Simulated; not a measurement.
System: AlInAs₂, space group P-4m2 (No. 115) (cell built by us, not taken from a database).

Input of the run:
```
crystal:
  lattice:
    - [4.160794182, 0.0, 0.0]
    - [0.0, 4.160794182, 0.0]
    - [0.0, 0.0, 5.8893366359]
  atoms:
    - { symbol: Al, position: [0.0, 0.0, 0.0] }
    - { symbol: As, position: [0.0, 0.5, 0.2285316919] }
    - { symbol: In, position: [0.5, 0.5, 0.5] }
    - { symbol: As, position: [0.5, 0.0, 0.7714683081] }
kpoints:
  mp_grid: { grid: [6, 6, 4] }
hamiltonian:
  xc: r2scan
scf:
  occupations: { method: fixed }
dielectric: {}
```

Launched with:
```bash
dft run input.yaml --threads 2 --pin off --max-ram 2211MiB --backend cpu --events-out ev --progress --plain --runs-dir out
```

Computed with an electronic-structure code: Born effective charges by linear response at the zone centre, in units of the proton charge, Cartesian axes of the given cell; DFT, r2SCAN, plane waves, PAW. Level: r2SCAN, no spin polarisation.

```json
{"setting": "periodic directions", "value": "3"}
{"setting": "potentials", "value": "PAW"}
{"setting": "wave cutoff", "value": "500 eV"}
{"setting": "k mesh", "value": "6×6×4"}
```

Describe the result: the mean Born effective charge of each atom. The cases: Al; As 1; In; As 2.

The largest in size is that of In, 2.51 e, and the charges add up to 0.00 e. As 1 and As 2 are equally anisotropic; for As 1: its diagonal components run from −2.50 to −2.21 e. The Born charge xx, in e, is 2.267 for Al, −2.215 for As 1, 2.446 for In and −2.497 for As 2. The Born charge zz, in e, is 2.040 for Al, −2.337 for As 1, 2.634 for In and −2.337 for As 2.

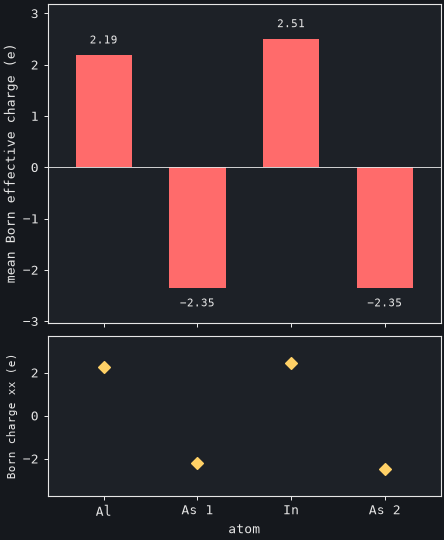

Run time: the run behind this (4 atoms in its input) took 3.5 min (wall time) on 2 threads of Arm Neoverse V1. The host was shared, so the time is rough. The program was a development build.
